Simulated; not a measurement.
# Density-of-states calculation, with input and output: KNdTe$_{2}$ (part 1 of 2)

System: KNdTe$_{2}$ (R-3m, 4 atoms in the cell).
Method: DFT PBE, scalar-relativistic, plane waves, PAW, no spin polarisation.

It belongs to a series of runs on one base structure; here: no spin, no U: the state that is screened. Figures and captions count atoms from 1; the log counts them from 0 in places.

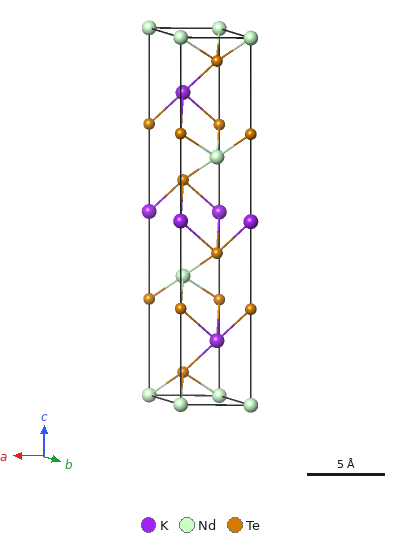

Figure 1. The input geometry (ball-and-stick view of the cell 3 times as large as that of the calculation, set on its symmetry axes, seen at an oblique angle). Near neighbours in the crystal (not all of them lie inside the picture): K has 6 Te at 3.51 Å; Nd has 6 Te at 3.17 Å; Te has 3 K at 3.51 Å and 3 Nd at 3.17 Å.

### Input
```yaml
crystal:
  lattice:
    - [2.297036753, 1.3261947877, 8.0904878065]
    - [-2.297036753, 1.3261947877, 8.0904878065]
    - [0.0, -2.6523895754, 8.0904878065]
  atoms:
    - { symbol: K, position: [0.5, 0.5, 0.5] }
    - { symbol: Nd, position: [0.0, 0.0, 0.0] }
    - { symbol: Te, position: [0.2616647917, 0.2616647917, 0.2616647917] }
    - { symbol: Te, position: [0.7383352083, 0.7383352083, 0.7383352083] }
basis:
  ecutwfc: 420
  ecutrho_ratio: 4
kpoints:
  mp_grid: { grid: [4, 4, 4] }
hamiltonian:
  xc: pbe
scf:
  occupations: { method: gaussian, width: 0.05 }
  n_extra_bands: 21
output:
  forces: true
  stress: true
  eigenvalues: true
  populations: true
  hubbard: { sites: [{ species: Nd, l: f }] }
  dos: { projected: true, de: 0.02 }
  write_density: true
  write_potential: true
  elf: true
  volumetric_format: npy
```

Machine: 4 threads of Arm Neoverse V1, 24 GiB of memory available, shared host.

Command:
```bash
dft run input.yaml --threads 4 --pin off --max-ram 6144MiB --backend cpu --events-out ev --progress --plain --runs-dir out
```

### Log
```
basis.fft_grid_basis auto: the FFT boxes are laid along the combinations [[1, -1, 0], [0, 1, 0], [0, -1, 1]] of the cell's own vectors, 4.594, 8.514 and 4.594 Å long. The dense box has 32×60×32 points. Along the cell's own vectors, as sized, it would have 60×60×60, 3.52 times as many. Of the 12 symmetry operations that the crystal satisfies within crystal.symmetry.tolerance (time reversal apart; of a slab, those that keep its plane) the dense box along the cell's own vectors carries 12, and the one as laid loses 8 of those. basis.fft_grid_basis: typed keeps the cell's own vectors: state it where this run's energies or levels are differenced outside the engine with another run's, or held beside a run that keeps those vectors. Those combinations have planes normal to reciprocal vector 3, as the cell's own vectors have. Each planar average written beside output.write_density, output.write_potential has a row for each plane of the box: 32. The volumetric files lie along those combinations, not along the cell's own vectors: a cube or XSF file states them, and fields.json those of NumPy files.
Nd: projections on atomic orbitals take those of the free atom [Kr 4d10] 4f4 5s2 5p6 5d0 6s2, of charge +0.00 (hamiltonian.pseudopotentials.projection_atoms); the dataset's partial waves leave at most 1.1e-3 of an orbital's norm unspanned inside its sphere
scf.n_extra_bands = 21 over 28 filled bands (N_el = 55.0): the run solves 49 bands
Engine: dft, aarch64-unknown-linux-gnu
Pseudopotentials: kind: paw
Pseudopotential: K, paw, valence charge 9, recommended cutoff 420 eV (normal), K.paw
Pseudopotential: Nd, paw, valence charge 14, recommended cutoff 420 eV (normal), Nd.paw
Pseudopotential: Te, paw, valence charge 16, recommended cutoff 420 eV (normal), Te.paw
Functional definition: PBE
  parameter kappa = 0.804
  parameter beta = 0.06672455060314922
  exchange = pbe_x(kappa = kappa, mu = beta*pi^2/3)
  correlation = pbe_c(beta = beta)
Crystal: 4 atoms, lattice volume = 147.877 Å³
Basis set: ecut = 420 eV, 2907 PW (Γ), FFT grids on a1−a2, a2, −a2+a3, exchange–correlation on 64×120×64 points (8 copies of the dense FFT grid, shifted against one another)
Bands: 49, of which v1, the nominal top of the filled ones, is band 28 counted from 1 (27 counted from 0)
Symmetry: 12 space group operations
Space group: R-3m (ITA 166), of the structure as read, at distance tolerance 5.3e-5 Å
k-points: 13 of 64
Non-local potential: K, projectors of the file, l = 0: 3, l = 1: 2, l = 2: 2
Non-local potential: Nd, projectors of the file, l = 0: 3, l = 1: 2, l = 2: 2, l = 3: 3
Non-local potential: Te, projectors of the file, l = 0: 2, l = 1: 2, l = 2: 2, l = 3: 2
PAW form: soft (Blöchl's): semilocal exchange-correlation on the pseudo side does not see the compensation charge
PAW one-centre angular grid: K, 110 points (default); XC on 64 Gauss nodes
PAW one-centre angular grid: Nd, 590 points (default); XC on 64 Gauss nodes
PAW one-centre angular grid: Te, 590 points (default); XC on 64 Gauss nodes
Initial density: superposition of atomic densities (neutral atoms: chi_scale 0, normalization atom), corrected by the library's trained network
Initial wavefunctions: pseudopotential atomic-orbital guess
Functional: x = pbe(κ = 0.804, μ = 0.2195149727645171), c = pbe(β = 0.06672455060314922)
SCF iter   1: F=—  HF=-22832.124167 eV  |F-HF|=—  |Δ(HF+E_count)|=         —  Δρ=5.01e-3  dr2=1.24e-2  ethr=1.77e-3  ⟨swp⟩=6.2  Hψ=2860  notcnv=0  defer=87
preconditioner: auto → LDOS  [metal: Δε(μ)=0.002 eV  Ē_g=10.298 eV  σ=0.050 eV  W_gap=0.02  n_scr=28 (ndim 8)  ℏωp=15.3 eV  f_vac=0.065  D(μ)=75.73/eV (n_scr^D=2208)  β→1.0]
SCF iter   2: F=—  HF=-22832.161235 eV  |F-HF|=—  |Δ(HF+E_count)|=   3.71e-2  Δρ=6.82e-3  dr2=1.88e-2  ethr=2.25e-5  ⟨swp⟩=2.5  Hψ=1129  notcnv=0  defer=114
SCF iter   3: F=—  HF=-22832.218193 eV  |F-HF|=—  |Δ(HF+E_count)|=   5.70e-2  Δρ=1.81e-2  dr2=1.62e-1  ethr=2.25e-5  ⟨swp⟩=2.7  Hψ=893  notcnv=0  defer=114  recentre
SCF iter   4: F=—  HF=-22832.244652 eV  |F-HF|=—  |Δ(HF+E_count)|=   2.65e-2  Δρ=2.85e-2  dr2=3.98e-1  ethr=2.25e-5  ⟨swp⟩=2.0  Hψ=946  notcnv=0  defer=114
SCF iter   5: F=—  HF=-22832.201958 eV  |F-HF|=—  |Δ(HF+E_count)|=   4.27e-2  Δρ=7.17e-3  dr2=2.17e-2  ethr=2.25e-5  ⟨swp⟩=2.0  Hψ=931  notcnv=0  defer=114
SCF iter   6: F=—  HF=-22832.201853 eV  |F-HF|=—  |Δ(HF+E_count)|=   1.05e-4  Δρ=1.10e-2  dr2=4.90e-2  ethr=2.25e-5  ⟨swp⟩=2.1  Hψ=692  notcnv=0  defer=114
SCF iter   7: F=—  HF=-22832.146216 eV  |F-HF|=—  |Δ(HF+E_count)|=   5.56e-2  Δρ=6.74e-3  dr2=1.62e-2  ethr=2.25e-5  ⟨swp⟩=2.0  Hψ=909  notcnv=0  defer=115
SCF iter   8: F=—  HF=-22832.125698 eV  |F-HF|=—  |Δ(HF+E_count)|=   2.05e-2  Δρ=4.69e-3  dr2=8.87e-3  ethr=2.25e-5  ⟨swp⟩=1.0  Hψ=669  notcnv=0  defer=115
SCF iter   9: F=—  HF=-22832.127206 eV  |F-HF|=—  |Δ(HF+E_count)|=   1.51e-3  Δρ=1.14e-2  dr2=5.64e-2  ethr=1.61e-5  ⟨swp⟩=1.0  Hψ=501  notcnv=0  defer=115  recentre
SCF iter  10: F=—  HF=-22832.151665 eV  |F-HF|=—  |Δ(HF+E_count)|=   2.45e-2  Δρ=1.25e-2  dr2=6.74e-2  ethr=1.61e-5  ⟨swp⟩=2.0  Hψ=585  notcnv=0  defer=115
SCF iter  11: F=—  HF=-22832.182909 eV  |F-HF|=—  |Δ(HF+E_count)|=   3.12e-2  Δρ=6.49e-3  dr2=1.69e-2  ethr=1.61e-5  ⟨swp⟩=1.0  Hψ=501  notcnv=0  defer=115
SCF iter  12: F=—  HF=-22832.179831 eV  |F-HF|=—  |Δ(HF+E_count)|=   3.08e-3  Δρ=7.83e-3  dr2=2.60e-2  ethr=1.61e-5  ⟨swp⟩=1.0  Hψ=501  notcnv=0  defer=115
SCF iter  13: F=—  HF=-22832.190123 eV  |F-HF|=—  |Δ(HF+E_count)|=   1.03e-2  Δρ=4.55e-3  dr2=7.05e-3  ethr=1.61e-5  ⟨swp⟩=1.5  Hψ=511  notcnv=0  defer=115
SCF iter  14: F=—  HF=-22832.190488 eV  |F-HF|=—  |Δ(HF+E_count)|=   3.65e-4  Δρ=6.74e-3  dr2=1.84e-2  ethr=1.28e-5  ⟨swp⟩=1.1  Hψ=558  notcnv=0  defer=116
SCF iter  15: F=—  HF=-22832.192685 eV  |F-HF|=—  |Δ(HF+E_count)|=   2.20e-3  Δρ=3.04e-3  dr2=2.59e-3  ethr=1.28e-5  ⟨swp⟩=1.2  Hψ=519  notcnv=0  defer=118
SCF iter  16: F=—  HF=-22832.192458 eV  |F-HF|=—  |Δ(HF+E_count)|=   2.27e-4  Δρ=2.35e-3  dr2=1.20e-3  ethr=4.72e-6  ⟨swp⟩=1.2  Hψ=512  notcnv=0  defer=118
SCF iter  17: F=—  HF=-22832.195438 eV  |F-HF|=—  |Δ(HF+E_count)|=   2.98e-3  Δρ=3.72e-3  dr2=4.53e-3  ethr=2.17e-6  ⟨swp⟩=1.5  Hψ=508  notcnv=0  defer=118
SCF iter  18: F=—  HF=-22832.194762 eV  |F-HF|=—  |Δ(HF+E_count)|=   6.76e-4  Δρ=2.29e-3  dr2=1.92e-3  ethr=2.17e-6  ⟨swp⟩=1.4  Hψ=507  notcnv=0  defer=118
SCF iter  19: F=—  HF=-22832.197673 eV  |F-HF|=—  |Δ(HF+E_count)|=   2.91e-3  Δρ=2.84e-3  dr2=2.63e-3  ethr=2.17e-6  ⟨swp⟩=1.0  Hψ=501  notcnv=0  defer=118
SCF iter  20: F=—  HF=-22832.199594 eV  |F-HF|=—  |Δ(HF+E_count)|=   1.92e-3  Δρ=2.19e-3  dr2=1.53e-3  ethr=2.17e-6  ⟨swp⟩=2.1  Hψ=795  notcnv=0  defer=118
SCF iter  21: F=—  HF=-22832.205170 eV  |F-HF|=—  |Δ(HF+E_count)|=   5.58e-3  Δρ=4.64e-3  dr2=9.17e-3  ethr=2.17e-6  ⟨swp⟩=2.0  Hψ=804  notcnv=0  defer=118  recentre
SCF iter  22: F=—  HF=-22832.202990 eV  |F-HF|=—  |Δ(HF+E_count)|=   2.18e-3  Δρ=2.07e-3  dr2=1.52e-3  ethr=2.17e-6  ⟨swp⟩=2.5  Hψ=829  notcnv=0  defer=118
SCF iter  23: F=—  HF=-22832.205616 eV  |F-HF|=—  |Δ(HF+E_count)|=   2.63e-3  Δρ=1.42e-3  dr2=1.30e-3  ethr=2.17e-6  ⟨swp⟩=2.0  Hψ=766  notcnv=0  defer=118
SCF iter  24: F=—  HF=-22832.209409 eV  |F-HF|=—  |Δ(HF+E_count)|=   3.79e-3  Δρ=1.25e-3  dr2=1.39e-3  ethr=2.17e-6  ⟨swp⟩=2.0  Hψ=916  notcnv=0  defer=118
SCF iter  25: F=—  HF=-22832.213642 eV  |F-HF|=—  |Δ(HF+E_count)|=   4.23e-3  Δρ=4.60e-3  dr2=9.29e-3  ethr=2.17e-6  ⟨swp⟩=2.2  Hψ=756  notcnv=0  defer=118  recentre
SCF iter  26: F=—  HF=-22832.210777 eV  |F-HF|=—  |Δ(HF+E_count)|=   2.87e-3  Δρ=1.95e-3  dr2=1.52e-3  ethr=2.17e-6  ⟨swp⟩=1.5  Hψ=496  notcnv=0  defer=118
SCF iter  27: F=—  HF=-22832.211610 eV  |F-HF|=—  |Δ(HF+E_count)|=   8.33e-4  Δρ=1.33e-3  dr2=5.61e-4  ethr=2.17e-6  ⟨swp⟩=1.2  Hψ=489  notcnv=0  defer=118
SCF iter  28: F=—  HF=-22832.213219 eV  |F-HF|=—  |Δ(HF+E_count)|=   1.61e-3  Δρ=1.78e-3  dr2=1.26e-3  ethr=1.02e-6  ⟨swp⟩=2.0  Hψ=822  notcnv=0  defer=118
SCF iter  29: F=—  HF=-22832.213613 eV  |F-HF|=—  |Δ(HF+E_count)|=   3.95e-4  Δρ=1.65e-3  dr2=1.35e-3  ethr=1.02e-6  ⟨swp⟩=2.0  Hψ=850  notcnv=0  defer=121
SCF iter  30: F=—  HF=-22832.214591 eV  |F-HF|=—  |Δ(HF+E_count)|=   9.78e-4  Δρ=1.15e-3  dr2=3.99e-4  ethr=1.02e-6  ⟨swp⟩=2.2  Hψ=614  notcnv=0  defer=121
SCF iter  31: F=—  HF=-22832.218522 eV  |F-HF|=—  |Δ(HF+E_count)|=   3.93e-3  Δρ=6.48e-3  dr2=2.05e-2  ethr=7.25e-7  ⟨swp⟩=2.0  Hψ=912  notcnv=0  defer=121  recentre
SCF iter  32: F=—  HF=-22832.217086 eV  |F-HF|=—  |Δ(HF+E_count)|=   1.44e-3  Δρ=1.68e-3  dr2=1.38e-3  ethr=7.25e-7  ⟨swp⟩=2.0  Hψ=903  notcnv=0  defer=120
SCF iter  33: F=—  HF=-22832.212297 eV  |F-HF|=—  |Δ(HF+E_count)|=   4.79e-3  Δρ=4.42e-3  dr2=8.41e-3  ethr=7.25e-7  ⟨swp⟩=2.0  Hψ=853  notcnv=0  defer=120  recentre
SCF iter  34: F=—  HF=-22832.216946 eV  |F-HF|=—  |Δ(HF+E_count)|=   4.65e-3  Δρ=5.69e-4  dr2=1.67e-4  ethr=7.25e-7  ⟨swp⟩=2.0  Hψ=866  notcnv=0  defer=121
SCF iter  35: F=—  HF=-22832.216769 eV  |F-HF|=—  |Δ(HF+E_count)|=   1.77e-4  Δρ=6.76e-4  dr2=1.93e-4  ethr=3.04e-7  ⟨swp⟩=1.0  Hψ=502  notcnv=0  defer=126
SCF iter  36: F=—  HF=-22832.216923 eV  |F-HF|=—  |Δ(HF+E_count)|=   1.54e-4  Δρ=3.75e-4  dr2=7.51e-5  ethr=3.04e-7  ⟨swp⟩=1.0  Hψ=481  notcnv=0  defer=126
SCF iter  37: F=—  HF=-22832.216917 eV  |F-HF|=—  |Δ(HF+E_count)|=   6.20e-6  Δρ=9.71e-5  dr2=7.15e-6  ethr=1.37e-7  ⟨swp⟩=1.0  Hψ=545  notcnv=0  defer=132
SCF iter  38: F=—  HF=-22832.216921 eV  |F-HF|=—  |Δ(HF+E_count)|=   4.39e-6  Δρ=6.34e-5  dr2=2.89e-6  ethr=1.30e-8  ⟨swp⟩=1.0  Hψ=481  notcnv=0  defer=132
SCF iter  39: F=—  HF=-22832.216922 eV  |F-HF|=—  |Δ(HF+E_count)|=   3.11e-7  Δρ=1.24e-5  dr2=1.17e-7  ethr=5.26e-9  ⟨swp⟩=1.3  Hψ=485  notcnv=0  defer=132
SCF iter  40: F=-22832.216922 eV  HF=-22832.216922 eV  |F-HF|=5.34e-8  |Δ(HF+E_count)|=   1.11e-7  Δρ=9.40e-6  dr2=4.90e-8  ethr=1.82e-10  ⟨swp⟩=17.9  Hψ=4793  notcnv=0
SCF 1 converged in 40 iterations: F = -22832.216922 eV  dr2 = 4.90e-8
  greatest PAW one-centre occupation: 0.998 electrons in one spin orbital (limit 2), on the Te atom at site 3 (counted from 0), in its partial waves of l = 2
```

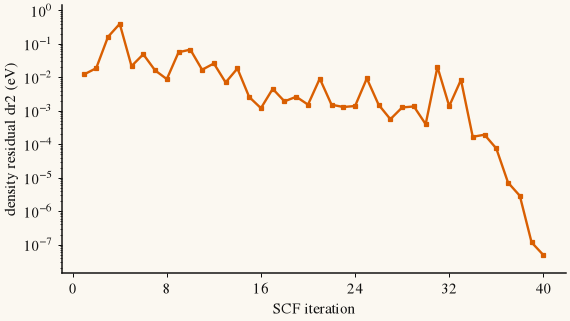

Figure 2. Convergence of the self-consistent field: density residual dr2 against the SCF iteration. The residual falls unevenly and jumps up by a factor of two or more 11 times on the way down.

```
SCF converged after 40 iterations
Free energy (F): -22832.216922 eV
Harris-Foulkes:  -22832.216922 eV  (|F-HF|=5.34e-8)
Internal energy: -22832.169571 eV  (E = F + TS)
E sigma→0 (E₀):  -22832.193246 eV
Entropy (-TS):   -0.047351 eV (-11.838 meV/atom)
Fermi energy:    7.466356 eV
--- Per-component energies (eV) ---
  E_band       = -709.356112
  E_kinetic    = 976.084696
  E_local      = -4593.402662  (includes V_loc(G=0)·N_el)
  E_nonlocal   = -559.776796
  E_hartree    = 2449.408208
  E_xc         = -609.236047
  E_vxc        = -616.872984  (∫ρ·V_xc dr)
  E_paw        = -15908.795466  (= ΣΔE_a)
  E_vpaw       = -814.203025  (= ΣTr[D̂ρ^β])
  E_aug_tail   = -0.000353  (compensation charges beyond the density's cutoff)
  E_ewald      = -4586.451151
  E_smearing   = -0.047351  (= −TS)
  E_closure    = 0.000000  (closes the sum)
  Σ components = -22832.216922   (vs F -22832.216922, Δ=0.00e0)
--- Forces (eV/Å), atoms counted from 1 ---
  atom   1  K      0.00000000    -0.00000000     0.00000000
  atom   2  Nd     0.00000000     0.00000000     0.00000000
  atom   3  Te     0.00000000    -0.00000000     0.08895732
  atom   4  Te     0.00000000     0.00000000    -0.08895732
  max |Σ_I F_I| component: 4.16e-17 eV/Å
```

The PBE single point behind this (4 atoms in its input) took 5.7 s on 4 threads of Arm Neoverse V1. The machine was shared, so the time is rough. The program was a development build.
